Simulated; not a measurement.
System: AlIn₃Sb₄, space group P-4m2 (No. 115) (cell built by us, not taken from a database).

Input of the run:
```
crystal:
  lattice:
    - [4.6146988357, 0.0, 0.0]
    - [0.0, 4.6146988357, 0.0]
    - [0.0, 0.0, 13.0771138711]
  atoms:
    - { symbol: Al, position: [0.5, 0.5, 0.0] }
    - { symbol: In, position: [0.0, 0.0, 0.7577170226] }
    - { symbol: In, position: [0.0, 0.0, 0.2422829774] }
    - { symbol: In, position: [0.5, 0.5, 0.5] }
    - { symbol: Sb, position: [0.5, 0.0, 0.887611063] }
    - { symbol: Sb, position: [0.0, 0.5, 0.112388937] }
    - { symbol: Sb, position: [0.5, 0.0, 0.3710812618] }
    - { symbol: Sb, position: [0.0, 0.5, 0.6289187382] }
basis:
  ecutwfc: 420
kpoints:
  mp_grid: { grid: [8, 8, 4] }
hamiltonian:
  xc: pbe
scf:
  occupations: { method: fermi_dirac, width: 0.15 }
output:
  forces: true
  stress: true
  eigenvalues: true
elastic:
  mode: relaxed_ion
  amplitude: 0.005
  stencil: two_point
```

Run as:
```bash
dft run input.yaml --threads 4 --pin off --max-ram 8192MiB --backend cpu --events-out ev --progress --plain --runs-dir out
```

Calculation: elastic stress-strain coefficients at zero temperature from small strains of the given cell, Voigt order xx yy zz yz xz xy, Cartesian axes of the cell vectors; plane waves with PAW datasets, Γ-centred k mesh. Level: PBE, no spin polarisation.

```tsv
setting	value
wave cutoff	420 eV
k mesh	8×8×4
occupations	Fermi–Dirac
smearing width	0.15 eV
ions	relaxed
strain amplitude	0.005
```

Describe the result: the Young's modulus as a surface whose radius and colour give its value in each direction.

Over all directions E runs from 38 to 65 GPa, a ratio of 1.70. E is 56 GPa along x, 56 GPa along y and 38 GPa along z, and 53 GPa along the body diagonal x + y + z. The Hill averages are K = 39 GPa and G = 21 GPa, Poisson's ratio 0.27; K/G = 1.88.

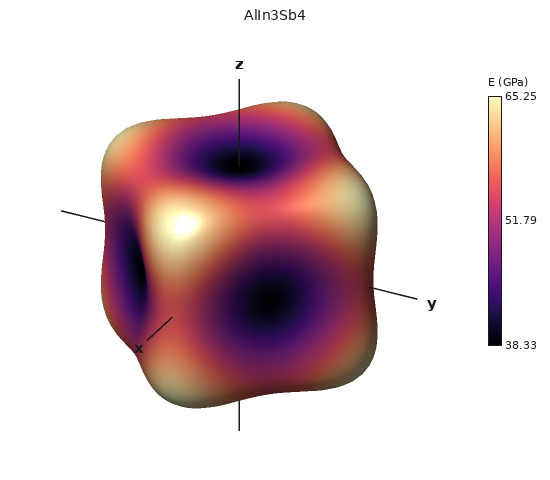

Caveats: metal sensitive to the k mesh.
